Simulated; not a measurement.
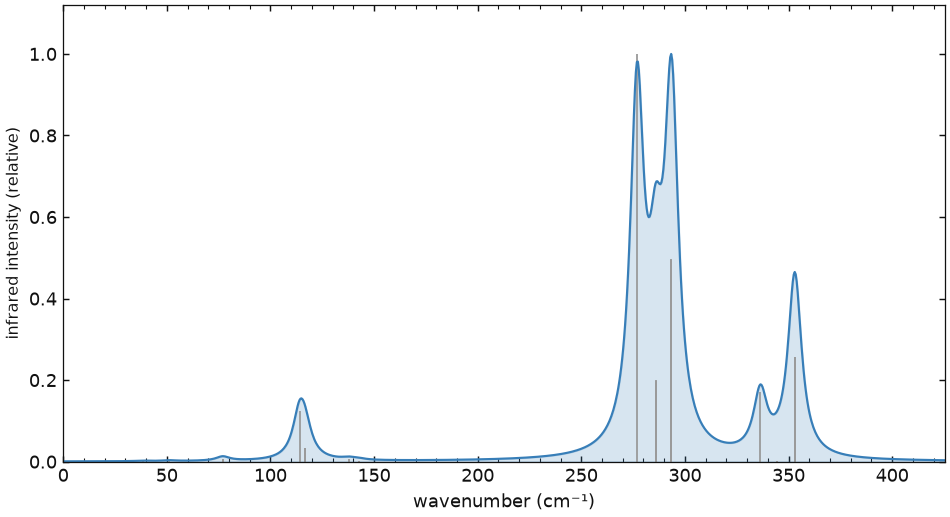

The figure shows the infrared spectrum of the zone-centre phonons. Lines are broadened by Lorentzians of 8 cm⁻¹ full width; the spectrum is scaled to its strongest line. These are zero-field (TO) frequencies; inactive modes don't show.

How it was computed, with an electronic-structure code: infrared-active and silent optical phonons at the zone centre of an insulator with atoms at rest in the given cell, intensity summed over the level, zero macroscopic field, imaginary frequencies are negative; PAW. Level: PBE, no spin polarisation.

**For which of these solids was it computed?**
A. MgH₂, I4_1/amd (No. 141), 11.4 Å³/atom
B. NaCl, I-43m (No. 217), 38.7 Å³/atom
C. LiGaCl₄, P-42c (No. 112), 29.0 Å³/atom

C, LiGaCl₄: strongest line at 276.9, highest clear line at 353.0 cm⁻¹. The others give: MgH₂, strongest line at 1170.8, highest clear line at 1170.8 cm⁻¹; NaCl, strongest line at 217.5, highest clear line at 217.5 cm⁻¹.

Time and hardware: 3 timed runs behind this (PBE phonon) took 3.7 to 35 min of wall time each, on one thread of Arm Neoverse V1. The hosts were shared, and the program was a development build.
